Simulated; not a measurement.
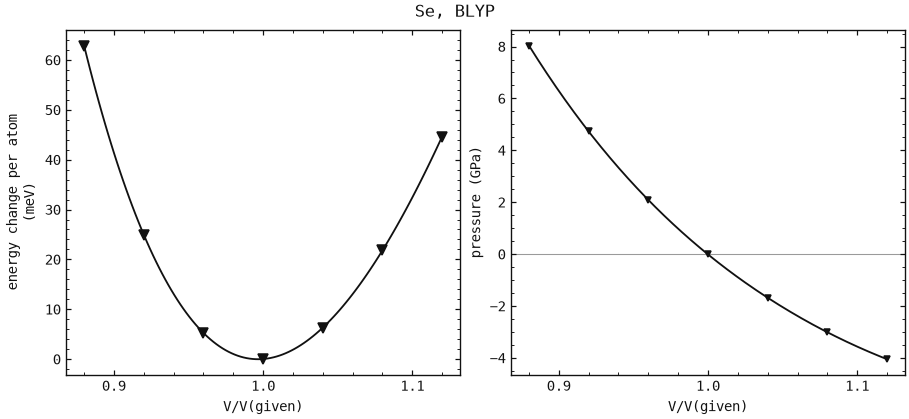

Plotted: energy change per atom and pressure against V/V(given) for Se, space group P6/mmm (No. 191).

Starting cell:
```
CELL_PARAMETERS angstrom
4.74940 0.00000 0.00000
-2.37470 4.11310 0.00000
0.00000 0.00000 3.77880
ATOMIC_POSITIONS crystal
Se 0.00000 0.00000 0.00000
Se 0.33333 0.66667 0.50000
Se 0.66667 0.33333 0.50000
```

Computed with an electronic-structure code: plane-wave DFT, scalar-relativistic PAW made under PBE with cores redone for the functional, no dispersion; the given relaxed cell is scaled uniformly, energy at zero smearing counts from the unscaled cell, pressure at the given Fermi-Dirac smearing is positive in compression. Level: BLYP, no spin polarisation.

- wave cutoff: 420 eV
- smearing width: 0.1 eV
- k mesh: 9×9×9

V(given) is 24.61 Å³/atom.

Q: What equilibrium volume and bulk modulus follow from the curve?

A: A third-order Birch–Murnaghan fit gives V0 = 24.52 Å³/atom, B0 = 47.5 GPa and B′ = 4.6.

Q: Read off the course of the pressure.

A: It falls from 8.04 GPa at V/V(given) 0.88 to −4.05 GPa at 1.12, and changes sign near 1.00.

Time and hardware: 7 timed runs behind this (BLYP equation of state; inputs of 3 atoms) needed 2.9 to 5.2 s of wall time each (median 3.2 s), on 2 threads (processor not recorded). The program was a development build.
